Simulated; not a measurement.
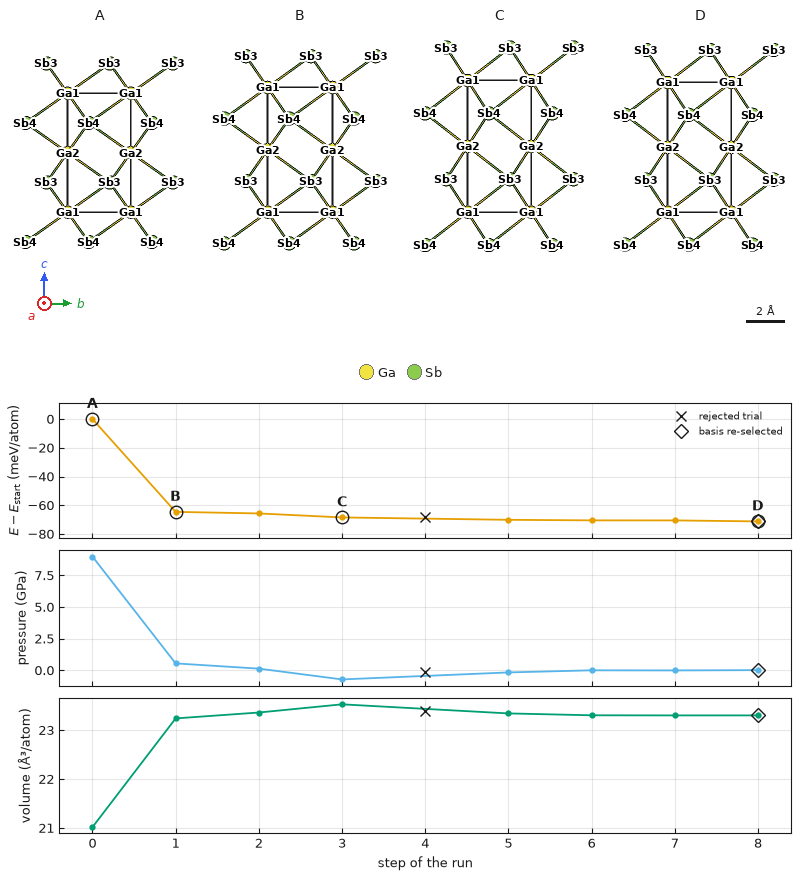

Frames of a relaxation of solid GaSb (built on the NiAs type), marked on the history of the run. The picture is a ball-and-stick view of the cell of the calculation, seen along the a axis.

These are results of DFT, PBEsol, plane waves, PAW, not measurements. Set-up: plane-wave cutoff 420 eV; k-point mesh 6 × 6 × 4; occupations fermi dirac; smearing width 0.03 eV; no spin polarisation; cell and atoms relaxed; force threshold 0.01 eV/Å; at most 120 steps.

Describe the path.

The energy falls by 71.2 meV per atom in 6 accepted moves (8 points after the start). All forces vanish by symmetry, so only the cell relaxes. Pressure: 8.99 GPa at the start and 0.02 GPa at the end. The line search rejected the trial step at point 4 of the run, counted from 0. At 1 point the geometry stayed and the basis and grid were re-selected for the new cell (energy shift of 0.7 meV per atom at most each time). The atoms keep their places relative to the cell (all moves are under 0.005 Å). The drawn cell changes as follows: a = b 3.905 → 3.938 Å (+0.8 %), c 6.365 → 6.942 Å (+9.1 %); the volume changes by +10.9 %. Among the contacts that change: Ga1–Sb3 2.760 → 2.860 Å. Bond angles that change, for instance: Ga1–Sb3–Ga2 70.4° → 74.7°, Ga1–Sb3–Ga1 90.1° → 87.0°, Sb3–Ga1–Sb3 90.1° → 87.0°. The space group stays P6_3/mmc (No. 194). The run took 17 s on 2 threads of Arm Neoverse V1, with other jobs on the host, peak memory 0.4 GiB. From step 0 to 1: volume +10.6 %, energy −64.6 meV per atom. From step 1 to 3: volume +1.2 %, energy −3.9 meV per atom. From step 3 to 8: volume −1.0 %, energy −2.8 meV per atom.
